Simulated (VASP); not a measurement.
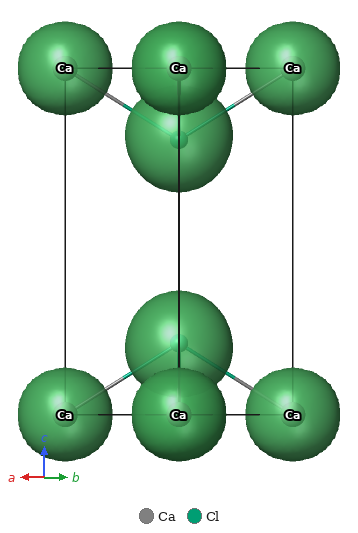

Figure 1: CaCl₂. Isosurface of the valence charge density (pseudo) at 0.3 e/Å³ (green), seen along [110]. Sticks mark near contacts.

Space group P4/mmm; a generated structure, not necessarily the stable one.

All numbers below come from Kohn-Sham DFT of a periodic cell, PBE, VASP PAW PBE potentials, recommended (VASP 6.6.1).

```
Ca Cl
1.0
     3.50568    0.00000    0.00000
     0.00000    3.50568    0.00000
     0.00000    0.00000    7.54053
Ca Cl
1 2
Cartesian
  0.0000 0.0000 0.0000
  1.7528 1.7528 1.5547
  1.7528 1.7528 5.9858
```

Which contacts does the surface bridge?

At this value the density breaks into separate islands; it holds about 80 % of the electrons treated as valence. It bridges none of the near contacts. It is pinched off along the shortest Ca–Cl (2.93 Å) contacts. On the grid the lowest density along these lines, outside the cores, is 0.14 e/Å³ (Ca–Cl, 2.93 Å).

Run time: the PBE single point behind this (3 atoms in its input) took 59 s of wall time on one MPI rank of AMD EPYC 7R43 (Zen 3). Command: `mpirun -np 1 vasp_std > vasp.out`. The host was shared, so the time is rough.
